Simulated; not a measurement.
# MgCdTe2: what a guessed cell relaxes into

Where does this trial cell of MgCdTe2 go when cell and atoms are let free?

Method: DFT PBE, scalar-relativistic, plane waves, PAW.

## Step 1: The structure to begin with

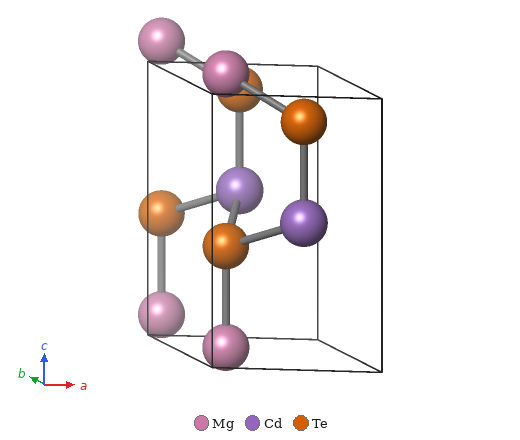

Start, viewed slightly off an axis; magnesium pink, cadmium purple, tellurium orange. 1×2×1 cells are drawn. Atoms on the faces are drawn again on the opposite ones.

Coordinates:

```cif
data_structure
_symmetry_space_group_name_H-M 'P 1'
_symmetry_Int_Tables_number 1
_cell_length_a 4.2740
_cell_length_b 4.2740
_cell_length_c 6.9617
_cell_angle_alpha 90.000
_cell_angle_beta 90.000
_cell_angle_gamma 120.000
_cell_volume 110.13
loop_
_atom_site_label
_atom_site_type_symbol
_atom_site_fract_x
_atom_site_fract_y
_atom_site_fract_z
_atom_site_occupancy
Mg1 Mg 0.33333 0.66667 0.00000 1
Cd1 Cd 0.66667 0.33333 0.50000 1
Te1 Te 0.33333 0.66667 0.37000 1
Te2 Te 0.66667 0.33333 0.87000 1
```

The start is an ordering of an alloy on its end members' structure types: elements ordered on the sites of the MgTe type, Cd/Mg on Mg (P3m1, No. 156).

## Step 2: A first look at the guess

File input.yaml:

```yaml
crystal:
  lattice:
    - [4.27397977, 0.0, 0.0]
    - [-2.13698989, 3.70137506, 0.0]
    - [0.0, 0.0, 6.96168883]
  atoms:
    - { symbol: Mg, position: [0.33333333, 0.66666667, 0.0] }
    - { symbol: Cd, position: [0.66666667, 0.33333333, 0.5] }
    - { symbol: Te, position: [0.33333333, 0.66666667, 0.37] }
    - { symbol: Te, position: [0.66666667, 0.33333333, 0.87] }
basis:
  ecutwfc: 420
kpoints:
  mp_grid: { grid: [6, 6, 4] }
hamiltonian:
  xc: pbe
scf:
  occupations: { method: gaussian, width: 0.1 }
  lower_state_search: "off"
output:
  forces: true
  stress: true
  eigenvalues: true
```

Launch:

```
> dft run input.yaml --threads 1 --pin off --max-ram 2560MiB --backend cpu --events-out ev --progress --plain --runs-dir out
```

Output:

```text
Warning: RAYON_NUM_THREADS=1 ignored (pool sized by the plan → 1); use --threads N
Engine: dft, x86_64-unknown-linux-gnu
Pseudopotentials: kind: paw
Pseudopotential: Mg, paw, valence charge 10, recommended cutoff 420 eV (normal), Mg.paw
Pseudopotential: Cd, paw, valence charge 20, recommended cutoff 420 eV (normal), Cd.paw
Pseudopotential: Te, paw, valence charge 16, recommended cutoff 420 eV (normal), Te.paw
Functional definition: PBE
  parameter kappa = 0.804
  parameter beta = 0.06672455060314922
  exchange = pbe_x(kappa = kappa, mu = beta*pi^2/3)
  correlation = pbe_c(beta = beta)
Crystal: 4 atoms, lattice volume = 110.131 Å³
Basis set: ecut = 420 eV, 2177 PW (Γ), exchange–correlation on 60×60×96 points (8 copies of the dense FFT grid, shifted against one another)
Bands: 38, of which v1, the nominal top of the filled ones, is band 31 counted from 1 (30 counted from 0)
Symmetry: 6 space group operations
Space group: P3m1 (ITA 156), of the structure as read, at distance tolerance 4.8e-5 Å
k-points: 24 of 144 (time reversal used)
Non-local potential: Mg, projectors of the file, l = 0: 3, l = 1: 2, l = 2: 1
Non-local potential: Cd, projectors of the file, l = 0: 3, l = 1: 2, l = 2: 2, l = 3: 1
Non-local potential: Te, projectors of the file, l = 0: 2, l = 1: 2, l = 2: 2, l = 3: 2
PAW form: soft (Blöchl's): semilocal exchange-correlation on the pseudo side does not see the compensation charge
PAW one-centre angular grid: Mg, 110 points (default); XC on 64 Gauss nodes
PAW one-centre angular grid: Cd, 590 points (default); XC on 64 Gauss nodes
PAW one-centre angular grid: Te, 590 points (default); XC on 64 Gauss nodes
Initial density: superposition of atomic densities (neutral atoms: chi_scale 0, normalization atom), corrected by the library's trained network
Initial wavefunctions: pseudopotential atomic-orbital guess
Functional: x = pbe(κ = 0.804, μ = 0.2195149727645171), c = pbe(β = 0.06672455060314922)
SCF iter   1: F=—  HF=-24139.613358 eV  |F-HF|=—  |Δ(HF+E_count)|=         —  Δρ=1.09e-3  dr2=3.71e-3  ethr=1.77e-3  ⟨swp⟩=7.7  Hψ=3945  notcnv=0  defer=1
preconditioner: auto → Resta (q_TF=auto, 2.479 Å⁻¹)  ε∞=3.5  [insulator: Δε(μ)=2.016 eV  Ē_g=11.301 eV  σ=0.100 eV  W_gap=1.00  n_scr=34 (ndim 8)  ℏωp=18.0 eV  f_vac=0.091  D(μ)=0.00/eV (n_scr^D=0)  ε∞_Penn≈3.5]
SCF iter   2: F=—  HF=-24139.612024 eV  |F-HF|=—  |Δ(HF+E_count)|=   1.33e-3  Δρ=5.45e-4  dr2=1.18e-3  ethr=5.99e-6  ⟨swp⟩=2.5  Hψ=1684  notcnv=0  defer=1
SCF iter   3: F=—  HF=-24139.611711 eV  |F-HF|=—  |Δ(HF+E_count)|=   3.12e-4  Δρ=3.13e-4  dr2=1.11e-4  ethr=1.90e-6  ⟨swp⟩=2.0  Hψ=1175  notcnv=0
automatic band count: iteration 3 solves 37 bands in place of 38: the levels show a gap, and the empty bands left out lie too high to hold charge; the band table lists the bands solved (type scf.n_extra_bands for more)
SCF iter   4: F=—  HF=-24139.611697 eV  |F-HF|=—  |Δ(HF+E_count)|=   1.40e-5  Δρ=1.03e-4  dr2=1.73e-5  ethr=1.79e-7  ⟨swp⟩=2.0  Hψ=1153  notcnv=0
SCF iter   5: F=—  HF=-24139.611702 eV  |F-HF|=—  |Δ(HF+E_count)|=   4.90e-6  Δρ=3.06e-5  dr2=1.99e-6  ethr=2.79e-8  ⟨swp⟩=3.0  Hψ=1569  notcnv=0
SCF iter   6: F=—  HF=-24139.611703 eV  |F-HF|=—  |Δ(HF+E_count)|=   8.52e-7  Δρ=1.09e-5  dr2=2.08e-7  ethr=3.21e-9  ⟨swp⟩=2.0  Hψ=1298  notcnv=0
SCF iter   7: F=-24139.611703 eV  HF=-24139.611703 eV  |F-HF|=2.33e-8  |Δ(HF+E_count)|=   1.84e-7  Δρ=4.03e-6  dr2=2.31e-8  ethr=1.61e-10  ⟨swp⟩=9.0  Hψ=4024  notcnv=0
SCF 1 converged in 7 iterations: F = -24139.611703 eV  dr2 = 2.31e-8
SCF converged after 7 iterations
Free energy (F): -24139.611703 eV
Harris-Foulkes:  -24139.611703 eV  (|F-HF|=2.33e-8)
Internal energy: -24139.611703 eV  (E = F + TS)
E sigma→0 (E₀):  -24139.611703 eV
Fermi energy:    9.798718 eV
--- Per-component energies (eV) ---
  E_band       = -1325.553795
  E_kinetic    = 951.758893
  E_local      = -8354.069632  (includes V_loc(G=0)·N_el)
  E_nonlocal   = -490.421211
  E_hartree    = 4184.271956
  E_xc         = -459.452831
  E_vxc        = -474.360167  (∫ρ·V_xc dr)
  E_paw        = -13700.170374  (= ΣΔE_a)
  E_vpaw       = -1327.008473  (= ΣTr[D̂ρ^β])
  E_aug_tail   = -0.000358  (compensation charges beyond the density's cutoff)
  E_ewald      = -6271.528146
  E_smearing   = -0.000000  (= −TS)
  E_closure    = -0.000000  (closes the sum)
  Σ components = -24139.611703   (vs F -24139.611703, Δ=0.00e0)
--- Forces (eV/Å), atoms counted from 1 ---
  atom   1  Mg     0.00000000     0.00000000    -0.37733615
  atom   2  Cd    -0.00000000    -0.00000000    -0.36184340
  atom   3  Te     0.00000000    -0.00000000    -0.33636026
  atom   4  Te     0.00000000     0.00000000     1.07554069
  max |Σ_I F_I| component: 8.83e-7 eV/Å
--- Stress (GPa, compression-positive) ---
       14.306381       0.000000      -0.000000
        0.000000      14.306381       0.000000
       -0.000000       0.000000      17.715296
  P = ⅓ Tr σ = 15.4427 GPa (154.427 kbar)
--- Band table (eV; the first three rows and the last of 24) ---
  k-point 0: bands = ["-93.7142", "-66.5387", "-54.7891", "-54.7796", "-54.7796", "-33.2965", "-33.2952", "-33.2952", "-27.3734", "-27.3734", "-27.3383", "-27.3347", "-27.3347", "-27.1737", "-27.1438", "-27.1438", "-27.1024", "-27.1024", "-3.2037", "-2.4076", "-0.0399", "-0.0399", "0.3051", "0.3051", "0.4338", "3.6819", "7.7007", "7.7007", "8.5882", "8.7861", "8.7861", "10.8079", "11.7163", "13.6215", "13.6215", "14.0290", "14.8421"]
  k-point 1: bands = ["-93.7142", "-66.5387", "-54.7891", "-54.7796", "-54.7796", "-33.2965", "-33.2952", "-33.2952", "-27.3734", "-27.3734", "-27.3383", "-27.3347", "-27.3347", "-27.1737", "-27.1438", "-27.1438", "-27.1024", "-27.1024", "-3.1151", "-2.5040", "-0.0402", "-0.0402", "0.2871", "0.3045", "0.3045", "4.2571", "7.5280", "7.7909", "7.7909", "8.6672", "8.6672", "11.2281", "12.2294", "13.6629", "13.6629", "13.8458", "14.5357"]
  k-point 2: bands = ["-93.7142", "-66.5387", "-54.7891", "-54.7796", "-54.7796", "-33.2965", "-33.2952", "-33.2952", "-27.3734", "-27.3734", "-27.3383", "-27.3347", "-27.3347", "-27.1736", "-27.1438", "-27.1438", "-27.1024", "-27.1024", "-2.9780", "-2.6500", "-0.0404", "-0.0404", "0.1637", "0.3040", "0.3040", "5.2280", "6.2793", "7.9135", "7.9135", "8.5162", "8.5162", "11.5390", "12.2706", "13.8076", "13.8076", "14.1625", "14.1625"]
  k-point 23: bands = ["-93.7142", "-66.5386", "-54.7891", "-54.7798", "-54.7798", "-33.2964", "-33.2954", "-33.2952", "-27.3732", "-27.3729", "-27.3375", "-27.3350", "-27.3346", "-27.1727", "-27.1447", "-27.1439", "-27.1020", "-27.1020", "-2.5048", "-2.0050", "0.0638", "0.2427", "0.2952", "0.3488", "1.0023", "3.6326", "4.6894", "5.4600", "5.8313", "7.3763", "7.4938", "11.9072", "12.5856", "13.2161", "14.1003", "15.2397", "15.7191"]
```

Wall time 3.9 s (1 thread of Intel Xeon 6975P-C (Granite Rapids), shared host); peak memory 0.41 GiB.

Read-out: pressure 15.4 GPa, largest force 1.08 eV/Å, gap on this mesh 2.02 eV. A cheap, loose relaxation comes first.

[end of part 1 of 4]
